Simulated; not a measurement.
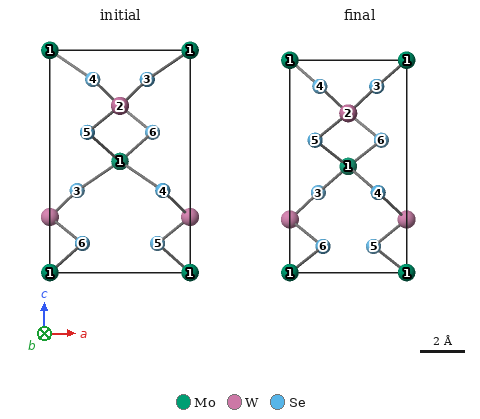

The structure of a crystal of MoWSe4 (built on the InPS4-82 type type) before (left) and after (right) a relaxation, at one scale.

The picture is a ball-and-stick view of the conventional cell (2 times the calculation's cell), seen along the b axis. Lengths and directions refer to the drawn axes.

Method: DFT, PBEsol, plane waves, PAW. Settings: plane-wave cutoff 420 eV; k-point mesh 4 × 4 × 4; occupations fermi dirac; smearing width 0.03 eV; no spin polarisation; cell and atoms relaxed; force threshold 0.01 eV/Å; at most 120 steps.

Question: What changed between the two?

Answer: The largest moves relative to the cell, 0.39 Å, are those of Se3, Se4, Se5 and Se6. Se4 goes roughly along [−1 −1 0]. W and Mo stay in place. The volume changes by −33.8 %, with a = b 6.496 → 5.408 Å (−16.7 %), c 10.298 → 9.838 Å (−4.5 %). Near-neighbour distances that change, for instance: Mo1–Se3 2.834 → 2.396 Å, W2–Se3 2.319 → 2.377 Å. Among the angles between lasting bonds that change: Mo1–Se5–W2 106.7° → 100.0°, Se3–Mo1–Se4 123.2° → 119.2°. The space group stays I-4 (No. 82). Over 8 accepted moves (9 points after the start) the energy falls by 514 meV per atom. The largest force component goes from 1.6 to 0.007 eV/Å. The pressure goes from −5.19 to 0.01 GPa. The SCF was repeated once at an unchanged geometry on a basis and grid sized afresh for the cell, which shifted the energy by 0.6 meV per atom at most.

The PBEsol relaxation behind this (6 atoms in its input) took 53 s on 2 threads of AMD EPYC 7R13 (Zen 3), with a peak memory of 0.72 GiB. Launch command: `dft run input.yaml --threads 2 --pin off --max-ram 29491MiB --backend cpu --events-out ev --progress --plain --runs-dir out`. The host was shared, so the time is rough. The program was a development build.
